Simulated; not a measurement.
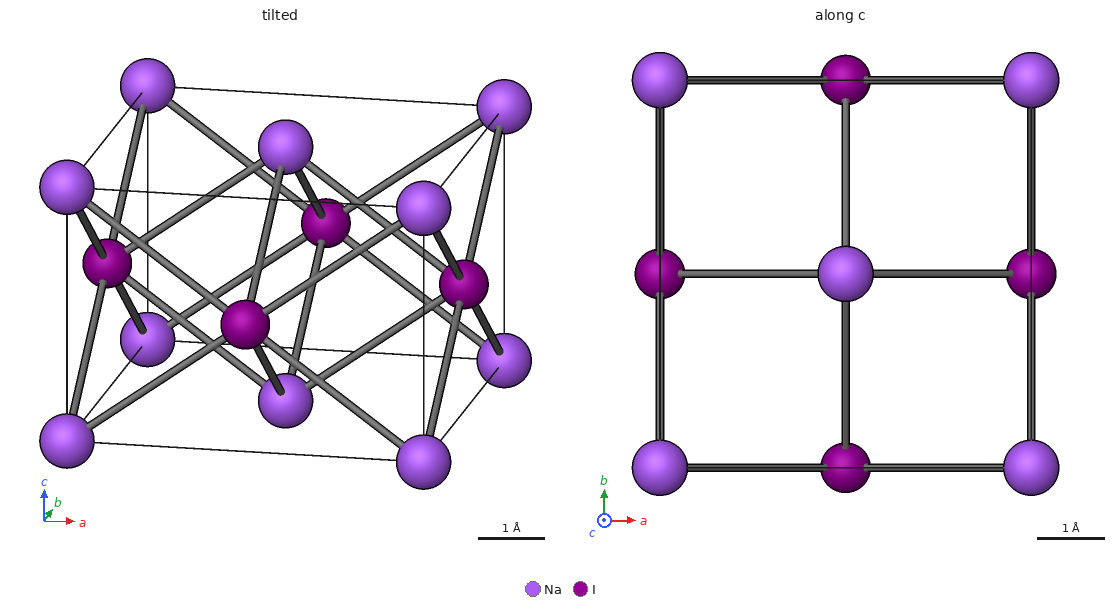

This ball-and-stick model is shown slightly off an axis and along the c axis. The conventional unit cell is drawn as a box.

NaI, space group Cmmm (No. 65), a = 5.591 Å, b = 5.837 Å, c = 4.041 Å, α = 90.00°, β = 90.00°, γ = 90.00°. The initial geometry was a structure type filled with these elements by a generator (whether the compound takes this form wasn't checked). The cell was then strained or its atoms displaced on purpose. It was the input of a calculation with the program.

This one geometry was computed with an electronic-structure code (DFT, plane waves, PAW) at three levels of theory: PBE, r2SCAN and HSE06. It was relaxed with r2SCAN and then strained.

Question: How does the band gap change with the level of theory?

Answer: PBE: a gap of 2.31 eV, indirect; r2SCAN: a gap of 3.07 eV, indirect; HSE06: a gap of 3.25 eV, indirect.

Question: Collect the results in a table.

Answer:
| level | cutoff (eV) | k-mesh of the run's cell | gap (eV) | pressure (GPa) |
| --- | --- | --- | --- | --- |
| PBE | 420 | 6×6×6 | 2.31 | 0.3 |
| r2SCAN | 500 | 6×6×6 | 3.07 | 0.0 |
| HSE06 | 420 | 4×4×4 | 3.25 | 0.2 |

Gaps are taken on the k-mesh, the band path or extra points of each run.

Wall-clock times with 2 atoms in the input: PBE single point, 5.1 s; r2SCAN single point, 5.1 s; HSE06 single point, 28 s. They ran on 4 threads of Arm Neoverse N1. This isn't a like-for-like benchmark. The hosts were shared, so the times are rough. The program was a development build.
